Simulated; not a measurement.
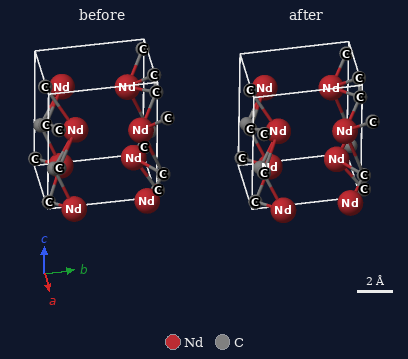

The structure of crystalline Nd$_{2}$C$_{3}$ (a generated structure, set up in P1) (coarse preliminary run) before (left) and after (right) a relaxation, at one scale.

The picture is a ball-and-stick view of the cell of the calculation, repeated 2 × 1 × 1 with one cell outlined, seen from a free direction.

Theory: DFT PBE, scalar-relativistic, plane waves, PAW; 4f electrons in the core of a trivalent norm-conserving potential. Settings: plane-wave cutoff 660 eV; k-point mesh 6 × 4 × 4; occupations gaussian; smearing width 0.2 eV; no spin polarisation; cell and atoms relaxed; force threshold 0.025 eV/Å; at most 60 steps.

> Describe what moved and what it gained.

The run was cut off at its time limit before the relaxation converged, so the last structure is only a point on the way. A Nd atom moves most relative to the cell: 0.31 Å roughly along [1 1 0]. By element the largest moves are Nd 0.31 Å, C 0.23 Å. The drawn cell changes as follows: a 4.661 → 4.695 Å (+0.7 %), b 6.374 → 6.356 Å (−0.3 %), c 8.065 → 7.848 Å (−2.7 %), α 88.7° → 87.8°; the volume changes by −2.3 %. Some distances before and after: C–Nd 2.780 → 2.503 Å, C–Nd 2.999 → 3.244 Å, C–Nd 2.728 → 2.503 Å, C–Nd 2.582 → 2.361 Å. Among the angles between lasting bonds that change: Nd–C–C 141.1° → 120.0°, Nd–C–C 111.8° → 94.0°, C–Nd–C 113.5° → 98.0°. The space group stays P1 (No. 1). After 2 geometry steps the energy has fallen by 257 meV per atom. The largest force component goes from 11 to 1.9 eV/Å. Pressure: 7.47 GPa at the start and −0.54 GPa at the end. Cost: 8.1 min on 1 thread of Arm Neoverse V1, on a shared host, peak memory 0.98 GiB.

Limits of the set-up: without a dispersion correction the spacing of layers or molecules that only dispersion holds together is unreliable.
